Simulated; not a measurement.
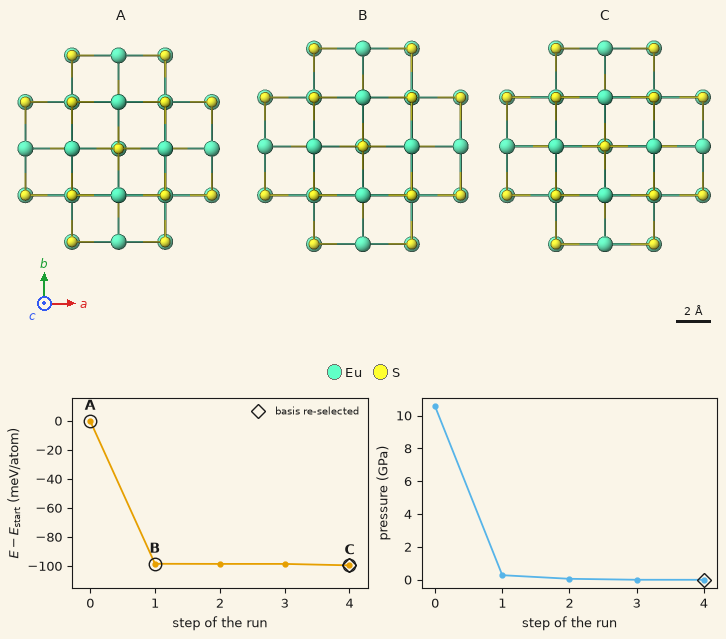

Frames of a relaxation of solid EuS (a generated structure, set up in Fm-3m), marked on the history of the run. A ball-and-stick model of the conventional cell (4 times the calculation's cell), seen along the c axis. Lengths and directions refer to the drawn axes.

Case: cell and atoms relaxed from a first guess.

Level of theory: DFT, PBE, PAW with the program's default frozen-core files, scalar-relativistic. Settings: plane-wave cutoff 420 eV; k-point mesh 10 × 10 × 10; occupations fermi dirac; smearing width 0.08 eV; collinear spin; cell and atoms relaxed; force threshold 0.005 eV/Å; at most 80 steps.

**Describe the path.**

No atom moves by more than 0.005 Å relative to the cell. The drawn cell changes as follows: a = b = c 5.567 → 5.848 Å (+5.1 %); the volume changes by +16.0 %. Near-neighbour distances that change, for instance: Eu–S 2.783 → 2.924 Å. The space group stays Fm-3m (No. 225). Over 3 accepted moves (4 points after the start) the energy falls by 99.5 meV per atom. All forces vanish by symmetry, so only the cell relaxes. The pressure goes from 10.56 to 0.00 GPa. The SCF was repeated once at an unchanged geometry on a basis and grid sized afresh for the cell, which shifted the energy by 1.0 meV per atom at most. Energy changes below include the shifts from bases selected anew. From step 0 to 1: volume +15.3 %, energy −98.4 meV per atom. From step 1 to 4: volume +0.5 %, energy −1.1 meV per atom.

| step | E − E(0), meV/atom | pressure, GPa | volume, Å³/atom | note |
| --- | --- | --- | --- | --- |
| 0 | 0.00 | 10.56 | 21.563 |  |
| 1 | -98.45 | 0.28 | 24.873 |  |
| 2 | -98.53 | 0.06 | 24.977 |  |
| 3 | -98.53 | 0.00 | 25.005 |  |
| 4 | -99.52 | 0.00 | 25.005 | same geometry, new basis |

Cost: the run behind this (2 atoms in its input) needed 26 s on one thread (processor not recorded). The command was `dft run input.yaml --threads 1 --pin off --max-ram 3072MiB --backend cpu --events-out ev --progress --plain --runs-dir out`. The program was a development build.
